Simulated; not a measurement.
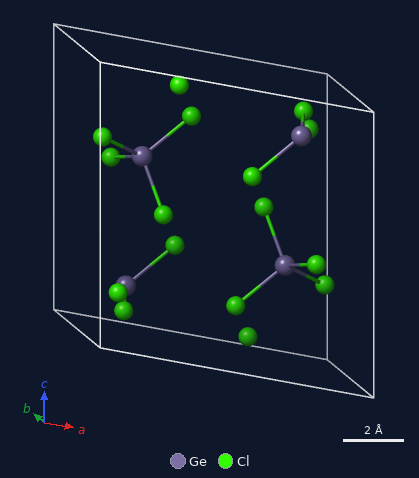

This ball-and-stick model is shown slightly off an axis. The edges of the conventional unit cell are marked.

Edges and angles: a = 9.69 Å, b = 6.45 Å, c = 9.77 Å, α = 90.00°, β = 103.07°, γ = 90.00°.

The composition is GeCl₄.

### Name the space group.

P2_1/c (No. 14), with Ge on 4e, Cl on 4e, Cl on 4e, Cl on 4e and Cl on 4e.

### What is Ge bonded to?

Four Cl in a tetrahedral arrangement at about 2.1 Å.

### Which atoms are bonded to Cl?

One Ge at about 2.1 Å.

### Describe the connectivity.

The bonds build separate GeCl4 groups.

Its origin is a structure as deposited in the Crystallography Open Database. Earlier steps of the study may have refined or changed the cell and positions. It went into a calculation with the program.

The run behind this (20 atoms in its input) took 92 s (wall time) on 4 threads of Arm Neoverse N1, with a peak memory of 3.1 GiB. The host was shared, and the program was a development build.
